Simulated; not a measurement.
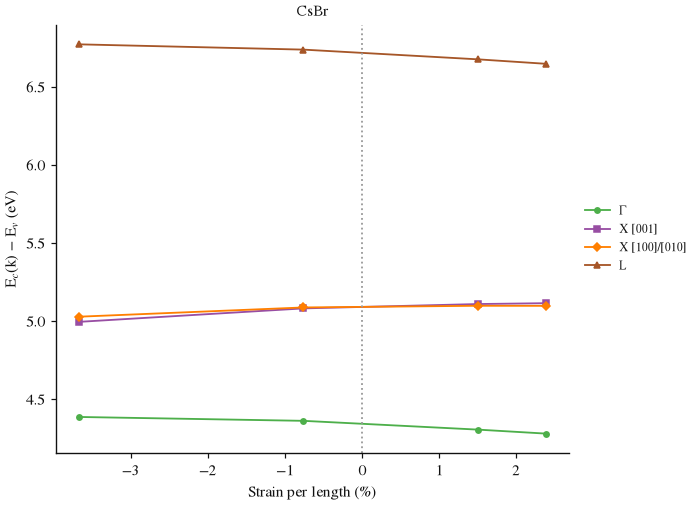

Lowest conduction level at each named k point, counted from the valence-band top at Γ. The names follow the standardised cell of this lattice; in reduced coordinates of the cell that was run, L is (0.5, 0.5, 0.5). One run is left out (dotted line).

System: rocksalt CsBr, space group Fm-3m, 2 atoms in the primitive cell, relaxed with r2SCAN; unstrained, cubic a = 7.314 Å. The cell is strained along z with the other two lengths held; symmetry fixes the atoms. Points keep the names and reduced coordinates of the unstrained primitive cell. Level of theory: PBE, built-in PAW set, no spin polarisation, no spin-orbit coupling, 6×6×6 k mesh, 420 eV cutoff, Fermi-Dirac smearing of 0.02 eV.

| strain | Γ (eV) | X [001] (eV) | X [100]/[010] (eV) | L (eV) |
| --- | --- | --- | --- | --- |
| −3.67 % | 4.38 | 4.99 | 5.03 | 6.77 |
| −0.76 % | 4.36 | 5.08 | 5.09 | 6.74 |
| +1.5 % | 4.30 | 5.11 | 5.10 | 6.67 |
| +2.38 % | 4.28 | 5.11 | 5.10 | 6.65 |

**What does the missing run, at 0 %, give?**

Fits through the other points give 4.34 eV at Γ, 5.09 eV at X [001], 5.09 eV at X [100]/[010] and 6.72 eV at L (parabolas). The run itself gives 4.35, 5.10, 5.10 and 6.72 eV, within 0.01 eV of the estimates.

**Which of these conduction levels is lowest, and does that change?**

The lowest is the one at Γ, over the whole range, so among these points the gap stays direct.

The strain splits the threefold valence top at Γ, and levels count from its highest part. Spin-orbit coupling is left out, which matters for Cs and Br. LDA, GGA and most meta-GGA functionals understate gaps. The usual form of CsBr is CsCl-type.

Timing: 5 timed runs behind this (PBE single point; inputs of 2 atoms) took 1.1 to 5 s of wall time each (median 4.8 s), on 2 to 4 threads (processor not recorded). Launch command of the longest: `dft run input.yaml --threads 4 --pin off --max-ram 3686MiB --backend cpu --events-out ev --progress --plain --runs-dir out`. The program was a development build.
